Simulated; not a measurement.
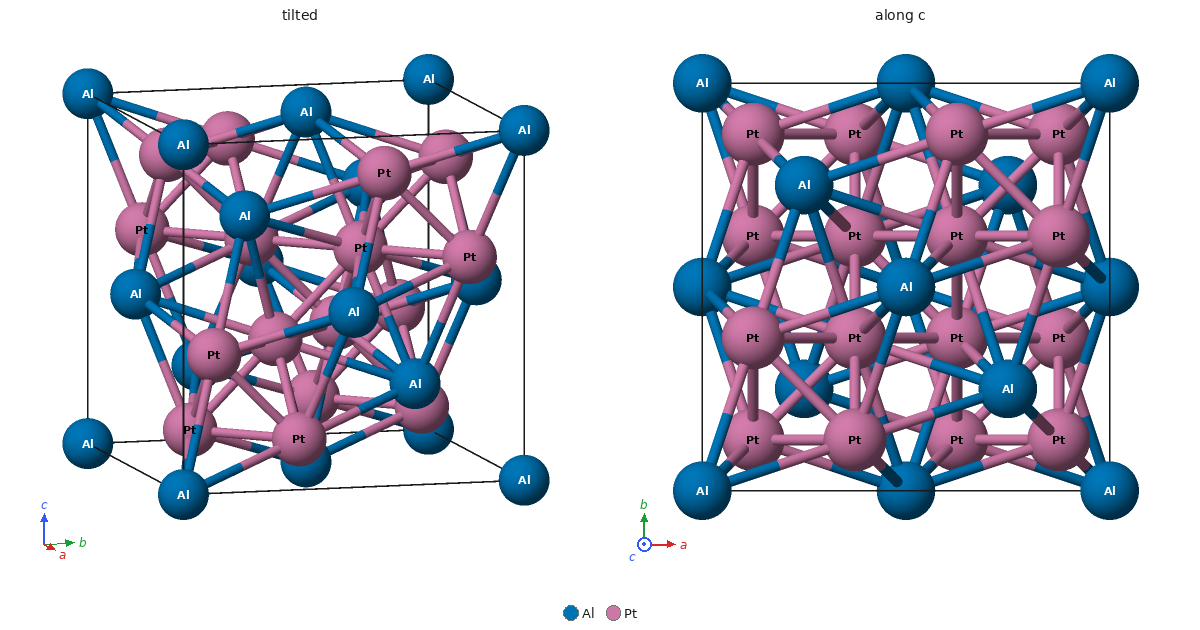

Structure drawing (ball-and-stick), viewed slightly off an axis and along the c axis. The parallelepiped is the conventional unit cell. Cell: a = 7.44 Å, b = 7.44 Å, c = 7.44 Å, α = 90.00°, β = 90.00°, γ = 90.00°.

The model was built from a random cell made by a generator, so it need not be a real form of the compound. Earlier steps of the study may have refined or changed the cell and positions. It was the input of a calculation with the program.

> Caption:

The compound is AlPt2. The lattice is face-centred cubic and the space group Fd-3m (No. 227). The arrangement is known as cubic Laves phase (C15, MgCu₂ type). Counting shared atoms by their share gives 8 Al, 16 Pt, or 24 atoms. By contacts within bonding range, the coordination numbers are Al 12 and Pt 12.

Results below were computed with DFT PBE, scalar-relativistic, plane waves, PAW; the settings were cutoff 420 eV, k-points about 0.15 Å⁻¹ apart, Gaussian smearing of 0.1 eV, no spin polarisation.

> What does the calculation say: metal or gapped?

No gap: in this calculation bands cross the Fermi level.

> State the Bader charges by element.

Al +1.23 e; Pt -0.62 e.

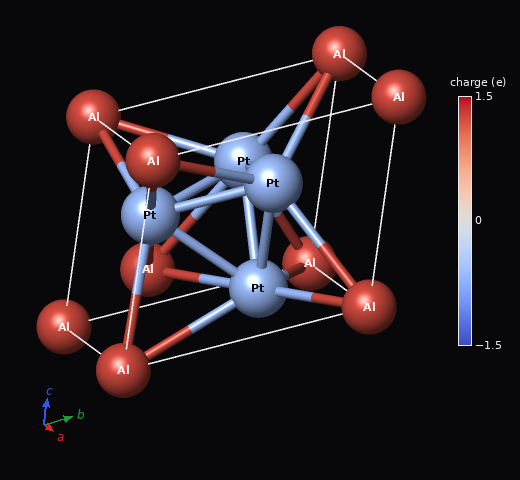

The atoms coloured by those charges. The run's cell of 6 atoms is drawn, so axes and origin can differ from the first picture.

> Do the forces and the stress vanish for this geometry?

Yes. All forces vanish to within 0.01 eV/Å. The pressure is 0.0 GPa, close to zero.

Cost: the PBE single point behind this (6 atoms in its input) took 55 s (wall time) on one thread of Arm Neoverse V2, with a peak memory of 0.54 GiB. Command: `dft run input.yaml --threads 1 --pin off --max-ram 2560MiB --backend cpu --events-out ev --progress --plain --runs-dir out`. The host was shared with other jobs. The program was a development build.
